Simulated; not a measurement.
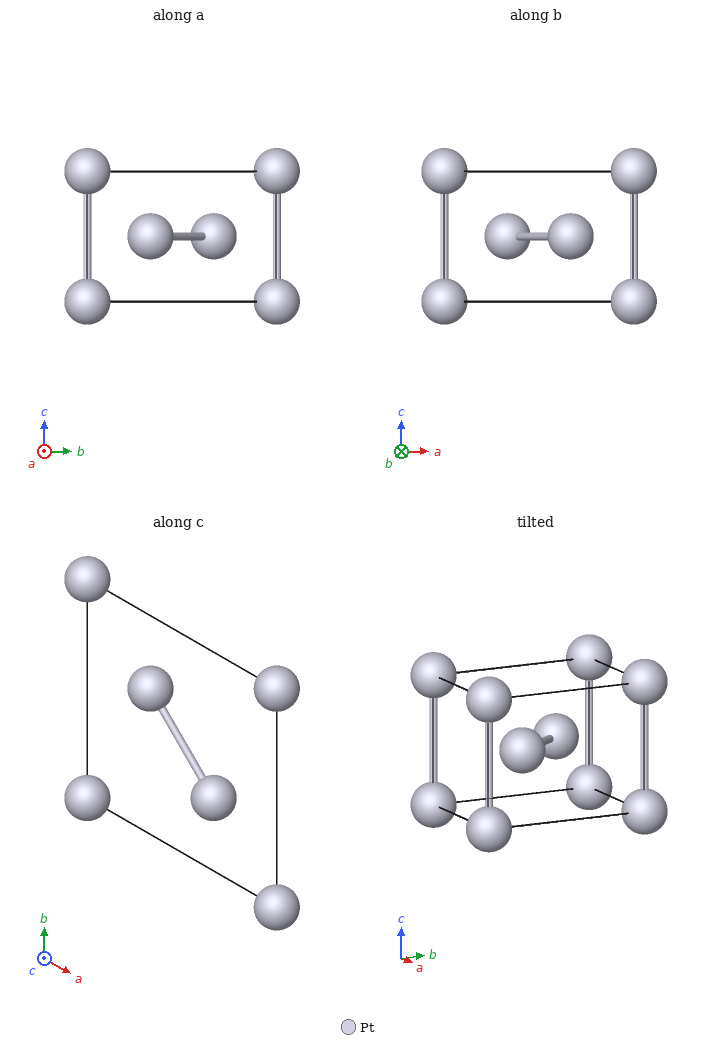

Shown here is a ball-and-stick view of the crystal, taken along the a axis, along the b axis, along the c axis and slightly off an axis. The conventional unit cell is drawn as a box.

Lattice parameters: a = 4.6207 Å, b = 4.6207 Å, c = 2.7552 Å, α = 90.000°, β = 90.000°, γ = 120.000°.

Record the structure as a CIF in P1 with every atom of the cell.

```cif
data_structure
_symmetry_space_group_name_H-M 'P 1'
_symmetry_Int_Tables_number 1
_cell_length_a 4.6207
_cell_length_b 4.6207
_cell_length_c 2.7552
_cell_angle_alpha 90.000
_cell_angle_beta 90.000
_cell_angle_gamma 120.000
_cell_volume 50.95
loop_
_atom_site_label
_atom_site_type_symbol
_atom_site_fract_x
_atom_site_fract_y
_atom_site_fract_z
_atom_site_occupancy
Pt1 Pt 0.0000 0.0000 0.0000 1
Pt2 Pt 0.3333 0.6667 0.5000 1
Pt3 Pt 0.6667 0.3333 0.5000 1
```

The structure comes from a structure type filled with this element by a generator (whether the element takes this form wasn't checked). Earlier steps of the study may have refined or changed the cell and positions. It went into a calculation with the program.

At this level of theory the cell isn't at rest (stretched, at -8 GPa), so its distances can differ from those at equilibrium, the more so the softer the solid.

Time and hardware: the RPBE equation of state behind this (3 atoms in its input) took 3.1 s of wall time on 2 threads (processor not recorded). The program was a development build.
